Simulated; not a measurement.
Al3GaN4: geometry relaxation

System: Al3GaN4 (I4/mmm, 8 atoms in the cell).
Method: DFT PBE, scalar-relativistic, plane waves, PAW, no spin polarisation.

The structure was made by a generator, so it may or may not be a known phase.

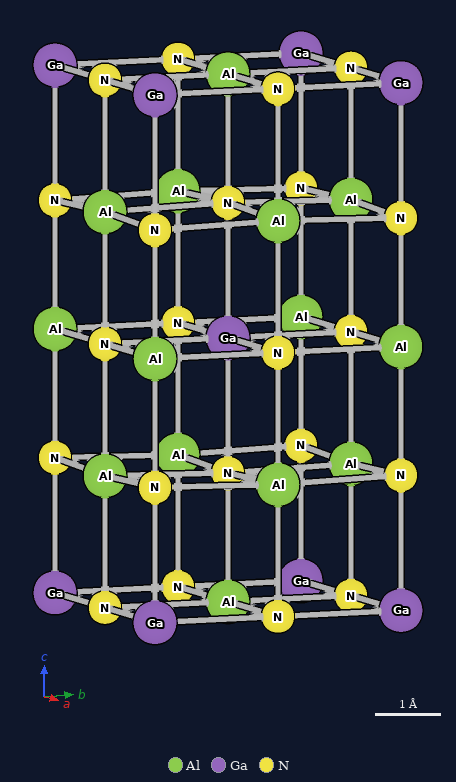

*The structure as given in the input (ball-and-stick view of the cell 2 times as large as that of the calculation, set on its symmetry axes, seen slightly off an axis).*

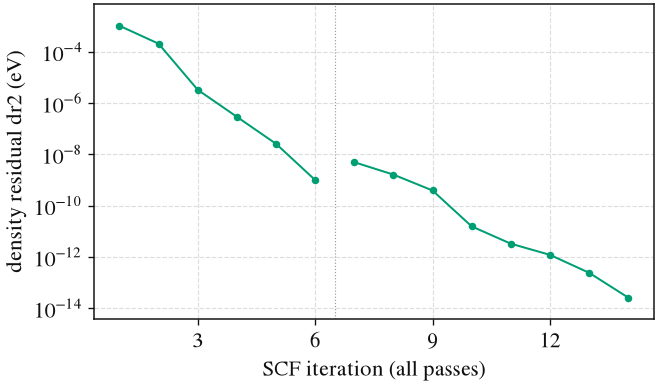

*Convergence of the self-consistent field: density residual dr2 against the SCF iteration. The dotted lines part the SCF passes of the relaxation: geometry steps, rejected trials and re-solves on a re-selected basis.*

The passes take 6 and 8 iterations.

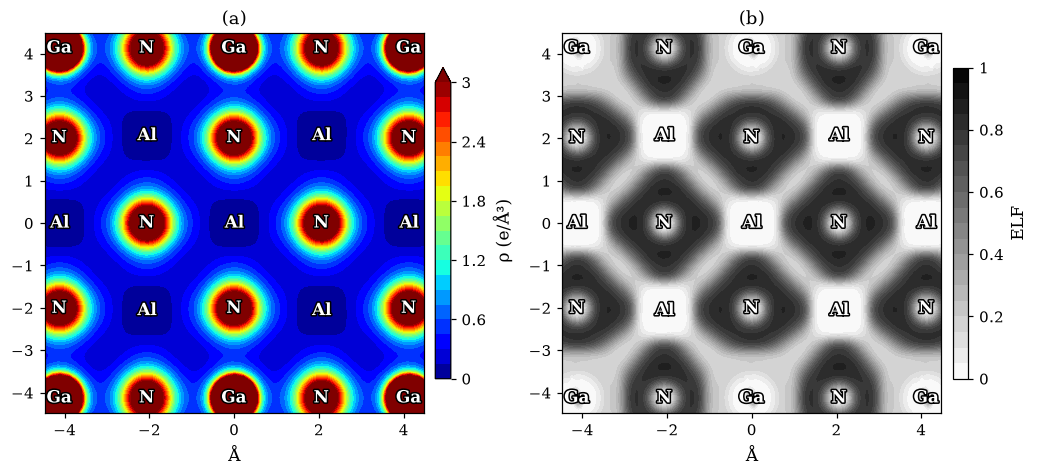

*(a) valence charge density (pseudo); (b) electron localisation function on the (100) plane of the conventional cell.*

Atoms in the plane: Al, Ga and N. Al–N (2.01 Å): the density is about 0.53 e/Å³ at the midpoint; the ELF is about 0.80 at the midpoint. Ga–N (2.06 Å): ρ is about 0.57 e/Å³ halfway; the ELF is about 0.35 at the midpoint. Al–N (2.06 Å): the density is about 0.49 e/Å³ at the midpoint; the ELF is about 0.80 at the midpoint. Ga–N (2.11 Å): ρ at the midpoint is about 0.51 e/Å³; the ELF is about 0.35 at the midpoint. Away from the nuclei the density in this plane falls to 0.19 e/Å³ at its lowest. In a PAW calculation such maps are meaningful between the atoms, not at the nuclei.

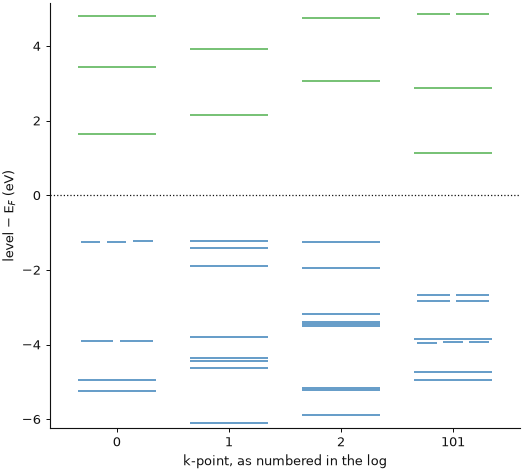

*Kohn–Sham levels near the Fermi level (dotted) at the few k-points that the log prints; levels within 0.02 eV of each other stand side by side.*

Among these points the highest filled and lowest empty levels are 2.38 eV apart; the gap on the full mesh, 2.28 eV, has an edge at a point that isn't printed.

The input that produced these results follows, with the program's output.

Input file:
```yaml
crystal:
  lattice:
    - [-2.0612415875, 2.0612415875, 4.1276639605]
    - [2.0612415875, -2.0612415875, 4.1276639605]
    - [2.0612415875, 2.0612415875, -4.1276639605]
  atoms:
    - { symbol: Al, position: [0.5, 0.5, 0.0] }
    - { symbol: Al, position: [0.25, 0.75, 0.5] }
    - { symbol: Al, position: [0.75, 0.25, 0.5] }
    - { symbol: Ga, position: [0.0, 0.0, 0.0] }
    - { symbol: "N", position: [0.7438175108, 0.7438175108, 0.0] }
    - { symbol: "N", position: [0.2561824892, 0.2561824892, 0.0] }
    - { symbol: "N", position: [0.5, 0.0, 0.5] }
    - { symbol: "N", position: [0.0, 0.5, 0.5] }
basis:
  ecutwfc: 420
kpoints:
  mp_grid: { grid: [10, 10, 10] }
hamiltonian:
  xc: pbe
scf:
  occupations: { method: gaussian, width: 0.02 }
output:
  forces: true
  stress: true
  eigenvalues: true
  write_density: true
  write_potential: true
  elf: true
  volumetric_format: npy
relax:
  adjacent_minimum: "off"
  f_tol: 0.01
  max_steps: 80
  cell: { stress_tol: 0.05 }
```

Command:
```bash
dft run input.yaml --threads 1 --pin off --max-ram 2560MiB --backend cpu --events-out ev --progress --plain --runs-dir out
```

Output:
```
Engine: dft, x86_64-unknown-linux-gnu
Pseudopotentials: kind: paw
Pseudopotential: Al, paw, valence charge 3, recommended cutoff 420 eV (normal), Al.paw
Pseudopotential: Ga, paw, valence charge 13, recommended cutoff 420 eV (normal), Ga.paw
Pseudopotential: N, paw, valence charge 5, recommended cutoff 420 eV (normal), N.paw
Functional definition: PBE
  parameter kappa = 0.804
  parameter beta = 0.06672455060314922
  exchange = pbe_x(kappa = kappa, mu = beta*pi^2/3)
  correlation = pbe_c(beta = beta)
Crystal: 8 atoms, lattice volume = 70.149 Å³
Basis set: ecut = 420 eV, 1393 PW (Γ), exchange–correlation on 72×72×72 points (8 copies of the dense FFT grid, shifted against one another)
Bands: 29, of which v1, the nominal top of the filled ones, is band 21 counted from 1 (20 counted from 0)
Symmetry: 16 space group operations
Space group: I4/mmm (ITA 139), of the structure as read, at distance tolerance 4.1e-5 Å
k-points: 102 of 1000
Non-local potential: Al, projectors of the file, l = 0: 2, l = 1: 2, l = 2: 1
Non-local potential: Ga, projectors of the file, l = 0: 2, l = 1: 2, l = 2: 3, l = 3: 1
Non-local potential: N, projectors of the file, l = 0: 2, l = 1: 2, l = 2: 1
PAW form: soft (Blöchl's): semilocal exchange-correlation on the pseudo side does not see the compensation charge
PAW one-centre angular grid: Al, 110 points (default); XC on 64 Gauss nodes
PAW one-centre angular grid: Ga, 590 points (default); XC on 64 Gauss nodes
PAW one-centre angular grid: N, 110 points (default); XC on 64 Gauss nodes
Initial density: superposition of atomic densities (neutral atoms: chi_scale 0, normalization atom), corrected by the library's trained network
Initial wavefunctions: pseudopotential atomic-orbital guess
Functional: x = pbe(κ = 0.804, μ = 0.2195149727645171), c = pbe(β = 0.06672455060314922)
SCF iter   1: F=—  HF=-6938.500119 eV  |F-HF|=—  |Δ(HF+E_count)|=         —  Δρ=1.80e-3  dr2=1.04e-3  ethr=1.77e-3  ⟨swp⟩=7.3  Hψ=14069  notcnv=0  defer=5
preconditioner: auto → none  [insulator: Δε(μ)=2.288 eV  Ē_g=15.681 eV  σ=0.020 eV  W_gap=1.00  n_scr=14 (ndim 8)  ℏωp=28.7 eV  f_vac=0.000  D(μ)=0.00/eV (n_scr^D=0)  ε∞_Penn≈4.4]
SCF iter   2: F=—  HF=-6938.500266 eV  |F-HF|=—  |Δ(HF+E_count)|=   1.47e-4  Δρ=9.13e-4  dr2=2.08e-4  ethr=2.49e-6  ⟨swp⟩=2.2  Hψ=6039  notcnv=0  defer=164
SCF iter   3: F=—  HF=-6938.500447 eV  |F-HF|=—  |Δ(HF+E_count)|=   1.81e-4  Δρ=8.74e-5  dr2=3.32e-6  ethr=4.96e-7  ⟨swp⟩=3.0  Hψ=5379  notcnv=0  defer=164
SCF iter   4: F=—  HF=-6938.500612 eV  |F-HF|=—  |Δ(HF+E_count)|=   1.65e-4  Δρ=2.54e-5  dr2=2.94e-7  ethr=7.91e-9  ⟨swp⟩=2.0  Hψ=4766  notcnv=0  defer=164
iter 5 did not close the SCF: its close was put off for the readings that it lacked (scf_convergence_deferred on its scf_iter line)
SCF iter   5: F=-6938.500611 eV  HF=-6938.500612 eV  |F-HF|=7.17e-8  |Δ(HF+E_count)|=   1.34e-7  Δρ=8.64e-6  dr2=2.61e-8  ethr=7.00e-10  ⟨swp⟩=2.0  Hψ=4783  notcnv=0  defer=164
SCF iter   6: F=-6938.500611 eV  HF=-6938.500611 eV  |F-HF|=1.01e-10  |Δ(HF+E_count)|=   2.72e-8  Δρ=1.98e-6  dr2=1.01e-9  ethr=6.22e-11  ⟨swp⟩=10.6  Hψ=17852  notcnv=0
SCF 1 converged in 6 iterations: F = -6938.500611 eV  dr2 = 1.01e-9
  greatest PAW one-centre occupation: 0.997 electrons in one spin orbital (limit 2), on the Ga atom at site 3 (counted from 0), in its partial waves of l = 2
relax step   1: F+E_penalty+E_count = -6938.50061148 eV  Δ(F+E_penalty+E_count) = +0.000e0 eV  max|allowed force component| = 4.732e-3 eV/Å  Δτ_max = 0.0000 Å  P = -0.004 GPa  Ω = 70.149 Å³  (6 SCF iters, dr2 threshold 1.00e-7 eV, accepted)
Initial density: handed on by an earlier stage of this run
Initial wavefunctions: pseudopotential atomic-orbital guess (no wavefunctions were taken with the density)
iter 1 solved again at ethr=1.74e-8 eV; its pass at ethr=3.10e-3 eV (dr2=7.32e-6 eV) is discarded
SCF iter   1: F=—  HF=-6938.500446 eV  |F-HF|=—  |Δ(HF+E_count)|=         —  Δρ=3.17e-6  dr2=4.99e-9  ethr=1.74e-8  ⟨swp⟩=3.2  Hψ=23056  notcnv=0
preconditioner: auto → none  [insulator: Δε(μ)=2.283 eV  Ē_g=15.692 eV  σ=0.020 eV  W_gap=1.00  n_scr=14 (ndim 8)  ℏωp=28.7 eV  f_vac=0.000  D(μ)=0.00/eV (n_scr^D=0)  ε∞_Penn≈4.4]
SCF iter   2: F=—  HF=-6938.500611 eV  |F-HF|=—  |Δ(HF+E_count)|=   1.66e-4  Δρ=1.90e-6  dr2=1.64e-9  ethr=1.19e-11  ⟨swp⟩=3.1  Hψ=5796  notcnv=0
SCF iter   3: F=—  HF=-6938.500611 eV  |F-HF|=—  |Δ(HF+E_count)|=  1.13e-10  Δρ=1.10e-6  dr2=3.94e-10  ethr=3.90e-12  ⟨swp⟩=2.1  Hψ=4678  notcnv=0
iter 4 did not close the SCF: its close was put off for the readings that it lacked (scf_convergence_deferred on its scf_iter line)
SCF iter   4: F=-6938.500611 eV  HF=-6938.500611 eV  |F-HF|=2.64e-11  |Δ(HF+E_count)|=  2.01e-10  Δρ=1.85e-7  dr2=1.57e-11  ethr=1.00e-12  ⟨swp⟩=2.5  Hψ=4682  notcnv=0
iter 5 did not close the SCF: its close was put off for the readings that it lacked (scf_convergence_deferred on its scf_iter line)
SCF iter   5: F=-6938.500611 eV  HF=-6938.500611 eV  |F-HF|=5.46e-12  |Δ(HF+E_count)|=  6.37e-12  Δρ=8.09e-8  dr2=3.32e-12  ethr=1.00e-12  ⟨swp⟩=1.3  Hψ=3004  notcnv=0
iter 6 did not close the SCF: its close was put off for the readings that it lacked (scf_convergence_deferred on its scf_iter line)
SCF iter   6: F=-6938.500611 eV  HF=-6938.500611 eV  |F-HF|=0.00e0  |Δ(HF+E_count)|=  3.64e-12  Δρ=4.59e-8  dr2=1.22e-12  ethr=1.00e-12  ⟨swp⟩=1.0  Hψ=2957  notcnv=0
iter 7 did not close the SCF: its close was put off for the readings that it lacked (scf_convergence_deferred on its scf_iter line)
SCF iter   7: F=-6938.500611 eV  HF=-6938.500611 eV  |F-HF|=9.09e-13  |Δ(HF+E_count)|=  9.09e-13  Δρ=2.22e-8  dr2=2.44e-13  ethr=1.00e-12  ⟨swp⟩=1.0  Hψ=2957  notcnv=0
SCF iter   8: F=-6938.500611 eV  HF=-6938.500611 eV  |F-HF|=9.09e-13  |Δ(HF+E_count)|=  9.09e-13  Δρ=7.62e-9  dr2=2.63e-14  ethr=1.00e-12  ⟨swp⟩=3.4  Hψ=9681  notcnv=0
SCF 2 converged in 8 iterations: F = -6938.500611 eV  dr2 = 2.63e-14
relax step   2: F+E_penalty+E_count = -6938.50061148 eV  Δ(F+E_penalty+E_count) = -3.411e-10 eV  max|allowed force component| = 4.724e-3 eV/Å  Δτ_max = 0.0000 Å  P = -0.004 GPa  Ω = 70.149 Å³  stress off target by 3.49e-2 GPa  SCF on the basis re-selected at this cell (its energy is not comparable with the rows above)  (8 SCF iters)
basis re-selected at this cell: Δ(F+E_penalty+E_count) = -3.411e-10 eV, ΔP = -0.000 GPa vs the last step (what re-selecting the basis moved, of the pressure what is left beyond the Pulay correction that the steps carried, after the strain that the cell walked since its last selection, with what the two solves' SCF thresholds leave and, on support functions, any second-order correction that the steps lacked; it is no measure of the basis error at this ecutwfc). This SCF's stress stands 3.49e-2 GPa from its target on what of the cell is left free (relax.cell.stress_tol is 5.00e-2 GPa) and its largest allowed force component is 4.72e-3 eV/Å (relax.f_tol is 1.00e-2 eV/Å): within both
SCF converged after 8 iterations
Free energy (F): -6938.500611 eV
Harris-Foulkes:  -6938.500611 eV  (|F-HF|=9.09e-13)
Internal energy: -6938.500611 eV  (E = F + TS)
E sigma→0 (E₀):  -6938.500611 eV
Fermi energy:    12.534531 eV
--- Per-component energies (eV) ---
  E_band       = 141.932447
  E_kinetic    = 732.138034
  E_local      = -2682.062844  (includes V_loc(G=0)·N_el)
  E_nonlocal   = 639.681716
  E_hartree    = 1213.373005
  E_xc         = -436.735855
  E_vxc        = -462.058339  (∫ρ·V_xc dr)
  E_paw        = -3908.113704  (= ΣΔE_a)
  E_vpaw       = -512.512377  (= ΣTr[D̂ρ^β])
  E_aug_tail   = 0.000243  (compensation charges beyond the density's cutoff)
  E_ewald      = -2496.781206
  E_smearing   = -0.000000  (= −TS)
  E_closure    = 0.000000  (closes the sum)
  Σ components = -6938.500611   (vs F -6938.500611, Δ=0.00e0)
--- Forces (eV/Å), atoms counted from 1 ---
  atom   1  Al     0.00000000     0.00000000    -0.00000000
  atom   2  Al    -0.00000000     0.00000000     0.00000000
  atom   3  Al    -0.00000000     0.00000000     0.00000000
  atom   4  Ga    -0.00000000     0.00000000     0.00000000
  atom   5  N      0.00000000     0.00000000    -0.00472440
  atom   6  N     -0.00000000     0.00000000     0.00472440
  atom   7  N      0.00000000     0.00000000    -0.00000000
  atom   8  N      0.00000000     0.00000000     0.00000000
  max |Σ_I F_I| component: 2.49e-18 eV/Å
--- Stress (GPa, compression-positive) ---
       -0.022790      -0.000000       0.000000
       -0.000000      -0.022790       0.000000
        0.000000       0.000000       0.034881
  P = ⅓ Tr σ = -0.0036 GPa (-0.036 kbar)
--- Band table (eV; the first three rows and the last of 102) ---
  k-point 0: bands = ["-5.8459", "-3.5373", "-3.3225", "-2.4170", "-2.4170", "-2.3809", "-1.6485", "-0.7883", "-0.1946", "4.2800", "5.7924", "5.7924", "6.1025", "6.1025", "7.2810", "7.5770", "8.6237", "8.6237", "11.2939", "11.2939", "11.2966", "14.1828", "15.9843", "17.3279", "18.5129", "18.8312", "21.6371", "21.6371", "22.2019"]
  k-point 1: bands = ["-5.7130", "-3.5105", "-3.2921", "-2.4255", "-2.4218", "-2.3873", "-1.7620", "-0.8050", "-0.4349", "4.4189", "5.1206", "5.5699", "6.2229", "6.4429", "7.8946", "8.1041", "8.1695", "8.7311", "10.6272", "11.1228", "11.2980", "14.6963", "16.4464", "17.9250", "18.5775", "18.8820", "20.9413", "21.0613", "21.9168"]
  k-point 2: bands = ["-5.3231", "-3.4255", "-3.2142", "-2.4506", "-2.4346", "-2.4051", "-2.0289", "-0.9914", "-0.8905", "4.1942", "4.7890", "4.8355", "6.6550", "7.3197", "7.3590", "9.0429", "9.0821", "9.1365", "9.3444", "10.5956", "11.2910", "15.5974", "17.2938", "18.8615", "19.1751", "19.5384", "19.8513", "19.8813", "21.9122"]
  k-point 101: bands = ["-4.5909", "-4.1788", "-3.5856", "-2.8177", "-2.4025", "-2.4025", "-2.3797", "-1.1967", "-0.2922", "4.2707", "4.2707", "7.5756", "7.7939", "8.5818", "8.5969", "8.5969", "8.6817", "9.7109", "9.7109", "9.8645", "9.8645", "13.6760", "15.4154", "17.4006", "17.4006", "18.1404", "18.3608", "18.8073", "20.0462"]
--- Relaxed structure (1 steps of the walk, 1 accepted, 1 SCFs on fresh bases) ---
  F+E_penalty+E_count = -6938.50061148 eV   max|allowed force component| = 4.724e-3 eV/Å   (the final SCF, on the basis selected at the relaxed cell)
  cell:  # Å, volume = 70.1491 Å³
    - [-2.0612415875, 2.0612415875, 4.1276639605]
    - [2.0612415875, -2.0612415875, 4.1276639605]
    - [2.0612415875, 2.0612415875, -4.1276639605]
  atoms:
    - { symbol: Al, position: [0.5, 0.5, 0.0] }
    - { symbol: Al, position: [0.24999999999999994, 0.7500000000000001, 0.5000000000000001] }
    - { symbol: Al, position: [0.7500000000000001, 0.24999999999999994, 0.5000000000000001] }
    - { symbol: Ga, position: [0.0, 0.0, 0.0] }
    - { symbol: N, position: [0.7438175108, 0.7438175108, 0.0] }
    - { symbol: N, position: [0.2561824892, 0.2561824892, 0.0] }
    - { symbol: N, position: [0.5, 0.0, 0.5] }
    - { symbol: N, position: [0.0, 0.5, 0.5] }
```

Trajectory as extended XYZ (Å, eV, eV/Å), 2 frames, from step=1 to step=2:
```
8
Lattice="-2.0612 2.0612 4.1277 2.0612 -2.0612 4.1277 2.0612 2.0612 -4.1277" Properties=species:S:1:pos:R:3:forces:R:3 step=1 energy=-6938.50061 pressure_GPa=-0.00
Al    0.0000    0.0000    4.1277    0.0000   0.0000   0.0000
Al    2.0612    0.0000    2.0638    0.0000   0.0000   0.0000
Al    0.0000    2.0612    2.0638    0.0000   0.0000   0.0000
Ga    0.0000    0.0000    0.0000    0.0000   0.0000   0.0000
N     0.0000    0.0000    6.1405    0.0000   0.0000  -0.0047
N     0.0000    0.0000    2.1149    0.0000   0.0000   0.0047
N     0.0000    2.0612    0.0000    0.0000   0.0000   0.0000
N     2.0612    0.0000    0.0000    0.0000   0.0000   0.0000
8
Lattice="-2.0612 2.0612 4.1277 2.0612 -2.0612 4.1277 2.0612 2.0612 -4.1277" Properties=species:S:1:pos:R:3:forces:R:3 step=2 energy=-6938.50061 pressure_GPa=-0.00
Al    0.0000    0.0000    4.1277    0.0000   0.0000   0.0000
Al    2.0612    0.0000    2.0638    0.0000   0.0000   0.0000
Al    0.0000    2.0612    2.0638    0.0000   0.0000   0.0000
Ga    0.0000    0.0000    0.0000    0.0000   0.0000   0.0000
N     0.0000    0.0000    6.1405    0.0000   0.0000  -0.0047
N     0.0000    0.0000    2.1149    0.0000   0.0000   0.0047
N     0.0000    2.0612    0.0000    0.0000   0.0000   0.0000
N     2.0612    0.0000    0.0000    0.0000   0.0000   0.0000
```

Key numbers:

| quantity | value |
| --- | --- |
| outcome | converged |
| space group (tolerance 0.01 Å) | I4/mmm (139) |
| electrons treated | 42 |
| free energy | −6938.5006 eV |
| Fermi energy | 12.535 eV |
| gap on the k-point mesh | 2.28 eV |
| pressure | 0.00 GPa |
| final volume | 70.15 Å³ |
| largest force (length of the vector) at the end | 0.005 eV/Å |
| final cell | a = 5.053 Å, b = 5.053 Å, c = 5.053 Å, α = 131.85°, β = 131.85°, γ = 70.46° |
| hardware | 1 thread of Intel Xeon @ 2.50GHz (Skylake/Cascade Lake), 189 GiB of memory available, shared host |
| wall time | 59 s |
| peak memory | 0.51 GiB |
